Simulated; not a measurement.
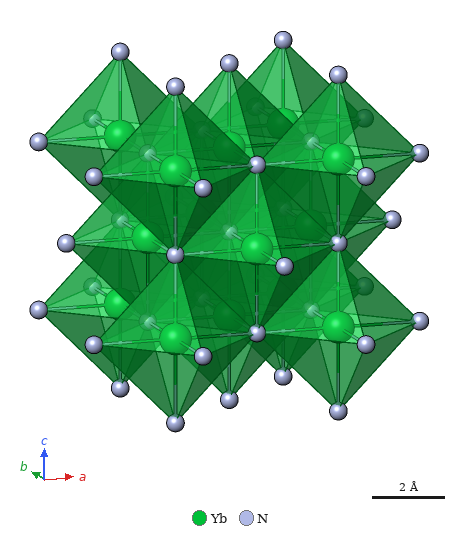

Reference structure: solid YbN (a generated structure, set up in Fm-3m). A polyhedral model of the conventional cell (4 times the calculation's cell), seen slightly off an axis. Lengths and directions refer to the drawn axes.

The calculation used DFT, LDA, PAW with the program's default frozen-core files, scalar-relativistic. Set-up: plane-wave cutoff 420 eV; k-point mesh 14 × 14 × 14; occupations fermi dirac; smearing width 0.08 eV; no spin polarisation.

Now this is done to it. All lengths are scaled by +1.3 % (volume +4.0 %), the atoms keeping their fractional coordinates. No relaxation follows.

Input
```yaml
crystal:
  lattice:
    - [0.0, 2.4320602342, 2.4320602342]
    - [2.4320602342, 0.0, 2.4320602342]
    - [2.4320602342, 2.4320602342, 0.0]
  atoms:
    - { symbol: Yb, position: [0.0, 0.0, 0.0] }
    - { symbol: "N", position: [0.5, 0.5, 0.5] }
kpoints:
  mp_grid: { grid: [14, 14, 14] }
scf:
  occupations: { method: fermi_dirac, width: 0.08 }
hamiltonian:
  xc: lda
  pseudopotentials: { kind: paw }
output:
  forces: true
  stress: true
  eigenvalues: true
  efg: { contact_densities: true }
```

Question: Predict the response.

Answer: It costs 47.3 meV per atom. The pressure goes from −11.2 to −15.5 GPa. All forces vanish by symmetry. Some distances before and after: N–Yb 2.400 → 2.432 Å. The space group stays Fm-3m (No. 225).

Timing: of two timed runs behind this (inputs of 2 atoms), the shorter needed 4.2 s of wall time and the longer 5.9 s, on one thread (processor not recorded). The program was a development build.
